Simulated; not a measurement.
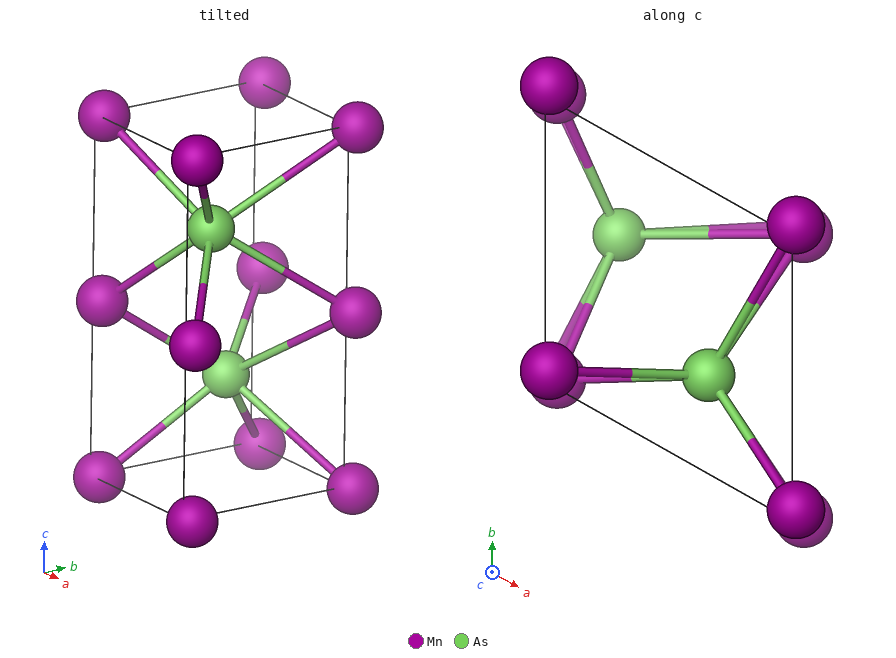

The image is a ball-and-stick drawing of a crystal, viewed slightly off an axis and along the c axis. The parallelepiped is the unit cell. Cell: a = 3.69 Å, b = 3.71 Å, c = 5.40 Å, α = 92.04°, β = 87.93°, γ = 119.46°.

The structure is a known structure type with the cell strained and the atoms shaken on purpose; no relaxation was done. It went into a calculation with the program.

Q: What is this?

A: The solid is MnAs. The cell has no symmetry but its translations (space group P1). It is a distorted form of a primitive hexagonal structure, space group P6_3/mmc (No. 194) within 0.60 Å: nickel arsenide (NiAs) type. There are 4 atoms in the cell: 2 Mn, 2 As. Each As atom has six Mn at about 2.3 to 2.7 Å around it. Some metal-metal contacts may not be counted. The bonds build a three-dimensional framework.

Computational set-up: unnamed code, DFT, PAW plane waves, PBEsol, a kinetic-energy cutoff of 420 eV, k-points about 0.33 Å⁻¹ apart, Fermi-Dirac smearing of 0.1 eV, spinor wavefunctions.

Q: Which atoms carry magnetic moments in this run, and how do they order?

A: The state reached is ferromagnetic. Sizes: Mn 2.5 to 2.8 μB; net moment 5.6 μB in the run's cell of 4 atoms.

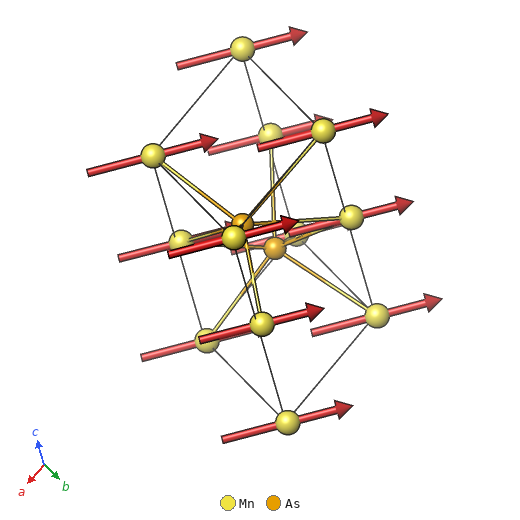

Site moments above 0.25 μB as arrows, small induced ones on non-metal atoms left out (red along the largest or up, blue against, purple across). The run's cell of 4 atoms is drawn in a reduced setting, so axes and origin can differ from the first picture.

Q: Metal or not?

A: No gap: in this calculation bands cross the Fermi level.

Q: How are the electrons shared out in a Bader analysis?

A: Mn +0.55 to +0.63 e; As -0.61 to -0.58 e.

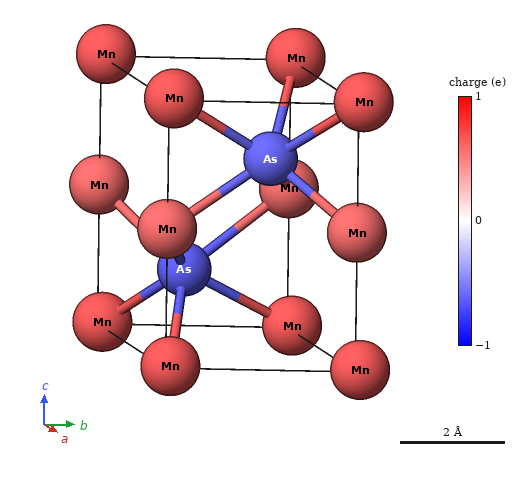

The atoms coloured by those charges. The run's cell of 4 atoms is drawn in a reduced setting, so axes and origin can differ from the first picture.

Q: Has the structure come to rest?

A: No. The largest force is 1.57 eV/Å. The pressure is -4.4 GPa, so the cell would contract.

Timing: the run behind this (4 atoms in its input) took 57 s of wall time on 2 threads (processor not recorded). The program was a development build.
